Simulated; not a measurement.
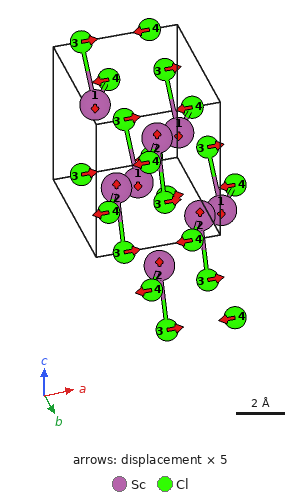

A relaxation of solid ScCl (built on the random type) (coarse preliminary run). The starting structure is drawn; red arrows show the displacements (the part carried along by the change of the cell is left out), magnified 5 times.

The picture is a ball-and-stick view of the conventional cell (2 times the calculation's cell), repeated 1 × 2 × 1 with one cell outlined, seen from a free direction. Lengths and directions refer to the drawn axes.

Case: random cell with space group C222 (No. 21).

Method: DFT PBE, scalar-relativistic, plane waves, PAW.

Input file:
```yaml
crystal:
  lattice:
    - [2.7290318266, -2.9954743138, 0.0]
    - [2.7290318266, 2.9954743138, 0.0]
    - [0.0, 0.0, 6.7863475128]
  atoms:
    - { symbol: Sc, position: [0.0, 0.5, 0.6666666667] }
    - { symbol: Sc, position: [0.5, 0.0, 0.3333333333] }
    - { symbol: Cl, position: [0.2261481469, 0.2261481469, 0.0] }
    - { symbol: Cl, position: [0.7738518531, 0.7738518531, 0.0] }
basis:
  ecutwfc: 420
kpoints:
  mp_grid: { grid: [4, 4, 4] }
hamiltonian:
  xc: pbe
scf:
  occupations: { method: gaussian, width: 0.1 }
  lower_state_search: "off"
output:
  forces: true
  stress: true
  eigenvalues: true
relax:
  adjacent_minimum: "off"
  f_tol: 0.04
  max_steps: 70
  cell: { stress_tol: 0.4 }
```

Launched with:
```bash
dft run input.yaml --threads 1 --pin off --max-ram 2560MiB --backend cpu --events-out ev --progress --plain --runs-dir out
```

### What did the optimiser do to the structure, and how much energy did it gain?

The largest moves relative to the cell, 0.15 Å, are those of Cl3 and Cl4. Cl4 goes along −a. By element the largest moves are Cl 0.15 Å, Sc 0.09 Å. The volume changes by −3.7 %, with a 5.458 → 6.296 Å (+15.3 %), b 5.991 → 6.216 Å (+3.8 %), c 6.786 → 5.462 Å (−19.5 %). Near-neighbour distances that change, for instance: Cl3–Cl4 2.469 → 3.150 Å, Sc1–Cl3 2.716 → 2.462 Å. Bond angles that change, for instance: Cl3–Sc1–Cl4 67.2° → 78.3°, Sc1–Cl4–Sc2 174.5° → 180.0°. The space group (tolerance 0.01 Å) goes from C222 (No. 21) to Cmme (No. 67). After 5 accepted moves (6 points after the start) the energy has fallen by 426 meV per atom. Largest force component: 2.3 eV/Å at the start, 0.0052 eV/Å at the end. The pressure goes from −1.58 to −0.07 GPa. At 1 point the geometry stayed and the basis and grid were re-selected for the new cell (energy shift of 0.5 meV per atom at most each time). The run took 40 s on 1 thread of Arm Neoverse V1, on a shared host, peak memory 0.34 GiB.

Limits of the set-up: the k-point mesh may be coarse for a cell with partly filled bands.
